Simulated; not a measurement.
# InGa$_{3}$N$_{4}$: what the fields show

```
Ga In N
1.0
     3.26334    0.00000    0.00000
    -1.63167    2.82614    0.00000
     0.00000    0.00000   32.23789
Ga In N
9 3 12
Direct
  0.66667 0.33333 0.33002
  0.33333 0.66667 0.66335
  0.00000 0.00000 0.99668
  0.00000 0.00000 0.25030
  0.66667 0.33333 0.58364
  0.33333 0.66667 0.91697
  0.33333 0.66667 0.17050
  0.00000 0.00000 0.50384
  0.66667 0.33333 0.83717
  0.66667 0.33333 0.08380
  0.33333 0.66667 0.41713
  0.00000 0.00000 0.75047
  0.00000 0.00000 0.31057
  0.66667 0.33333 0.64391
  0.33333 0.66667 0.97724
  0.33333 0.66667 0.23082
  0.00000 0.00000 0.56415
  0.66667 0.33333 0.89749
  0.66667 0.33333 0.15115
  0.33333 0.66667 0.48448
  0.00000 0.00000 0.81782
  0.00000 0.00000 0.05616
  0.66667 0.33333 0.38950
  0.33333 0.66667 0.72283
```

Space group R3m; started from the ordered alloy on zincblende lattice prototype, which need not be the ambient phase; computed pressure about 5 GPa in this cell.

Theory: DFT, PBE, plane waves, PAW.

Core electrons are frozen (PAW), and the valence fields are smoothed inside the atomic spheres.

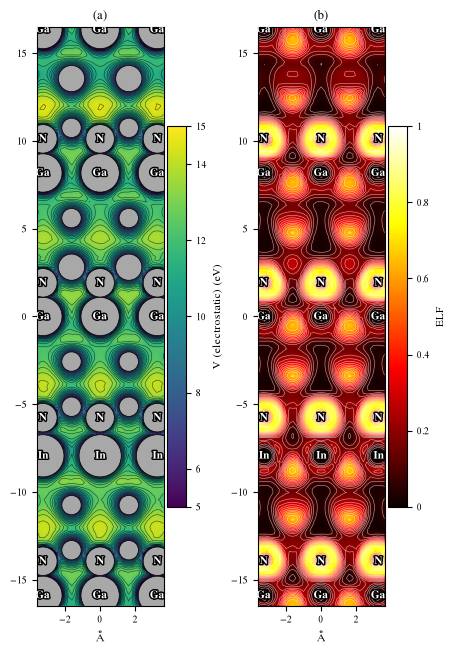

Figure 1. (a) electrostatic potential energy of an electron; (b) ELF on the (010) plane of the conventional cell. Grey discs cover the atomic cores in the potential map.

> Interpret the plot.

Atoms in the plane: Ga, In and N. Atoms just off the plane (Ga, 0.9 Å away, In, 0.9 Å away and N, 0.9 Å away) can leave unmarked features too. Ga–N (1.92 Å): the ELF peaks at about 0.85 in the valence shell of N, 0.6 Å from its nucleus, and is about 0.45 at the midpoint. In–N (2.17 Å): the ELF peaks at about 0.85 in the valence shell of N, 0.7 Å from its nucleus, and is about 0.25 at the midpoint: no shared electron pair shows on this line. Outside the cores the potential energy rises away from the atoms and is highest about 1.7 Å from the nearest atoms; its zero is arbitrary.

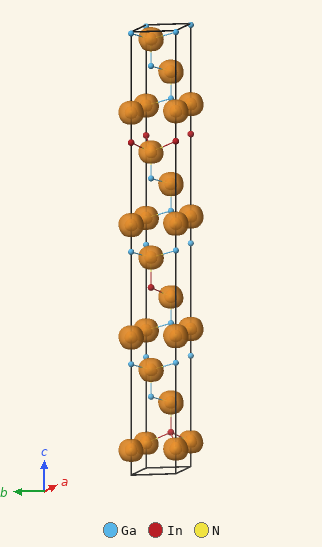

Figure 2. Isosurface of the electron localisation function at 0.7 (orange), seen at an oblique angle. Only the valence region is drawn (cores and ρ < 0.01 e/Å³ removed). Sticks mark near contacts.

> Identify the bonds, lone pairs and shells in this picture.

The surface consists of twelve regions wrapped around N (the valence shell of each), counted in one cell of 24 atoms. Regions shared between cells count once. Along the contacts the grid gives the following. In–N (2.08 Å): the ELF peaks at about 0.85 in the valence shell of N, 0.7 Å from its nucleus, and is about 0.25 at the midpoint (no shared electron pair shows on this line).

> Metal or insulator at this level of theory?

It is gapped, with a Kohn–Sham gap of 0.61 eV on the k-point mesh (the band edges may lie off the mesh, which would make the gap smaller).

Timing: the PBE band structure behind this (8 atoms in its input) needed 21 s of wall time on 4 threads of Arm Neoverse V1, with a peak memory of 0.7 GiB. Command: `dft run input.yaml --threads 4 --pin off --max-ram 6451MiB --backend cpu --events-out ev --progress --plain --runs-dir out`. The host was shared, so the time is rough. The program was a development build.
